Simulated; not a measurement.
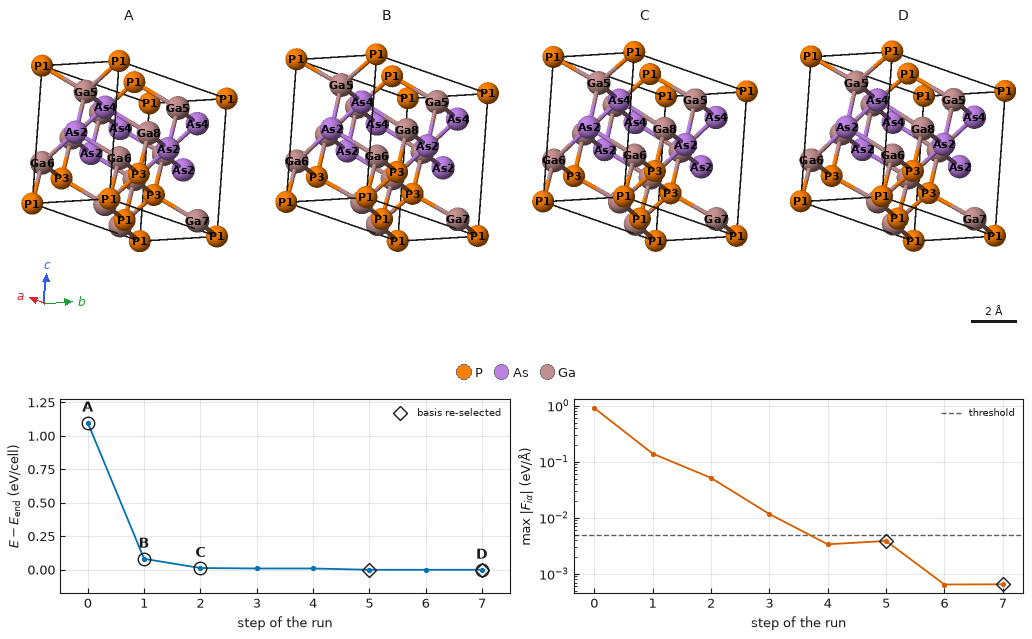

Frames of a relaxation of a crystal of Ga$_{2}$AsP (a generated structure, set up in Cm), marked on the history of the run. The picture is a ball-and-stick view of the conventional cell (2 times the calculation's cell), seen from a free direction. Lengths and directions refer to the drawn axes.

Theory: DFT, PBE, plane waves, PAW. Set-up: plane-wave cutoff 420 eV; k-point mesh 6 × 6 × 4; occupations fermi dirac; smearing width 0.02 eV; no spin polarisation; cell and atoms relaxed; force threshold 0.005 eV/Å.

### What happens along the run?

The atom that moves furthest relative to the cell is Ga5 (0.074 Å along [1 0 2]). Largest moves by element: Ga 0.074 Å, P 0.027 Å, As 0.024 Å. The drawn cell changes as follows: a 12.545 → 13.180 Å (+5.1 %), b 3.782 → 3.978 Å (+5.2 %), c 6.551 → 6.886 Å (+5.1 %); the volume changes by +16.1 %. Among the contacts that change: As2–Ga5 2.316 → 2.478 Å, As2–Ga6 2.316 → 2.467 Å, P1–Ga5 2.316 → 2.406 Å, P3–Ga6 2.316 → 2.396 Å. Among the angles between lasting bonds that change: As2–Ga5–As4 109.5° → 106.9°, P3–Ga8–As4 109.5° → 111.6°, P3–Ga7–As4 109.5° → 107.4°. The space group stays Cm (No. 8). After 5 accepted moves (7 points after the start) the energy has fallen by 1.099 eV per cell of the calculation. The largest force component goes from 0.91 to 0.00065 eV/Å. The pressure goes from 14.73 to 0.00 GPa. The SCF was repeated twice at an unchanged geometry on a basis and grid sized afresh for the cell, which shifted the energy by 9.8 meV per cell of the calculation at most. Cost: 97 s on 4 threads of Arm Neoverse V2 (shared host), peak memory 0.77 GiB. Energy changes below include the shifts from bases selected anew. From step 0 to 1: Ga atoms move most (0.07 Å), volume +11.3 %, energy −1.017 eV per cell of the calculation. From step 1 to 2: Ga8 moves most (0.02 Å), volume +3.3 %, energy −68.8 meV per cell of the calculation. From step 2 to 7: volume +1.0 %, energy −13.3 meV per cell of the calculation.
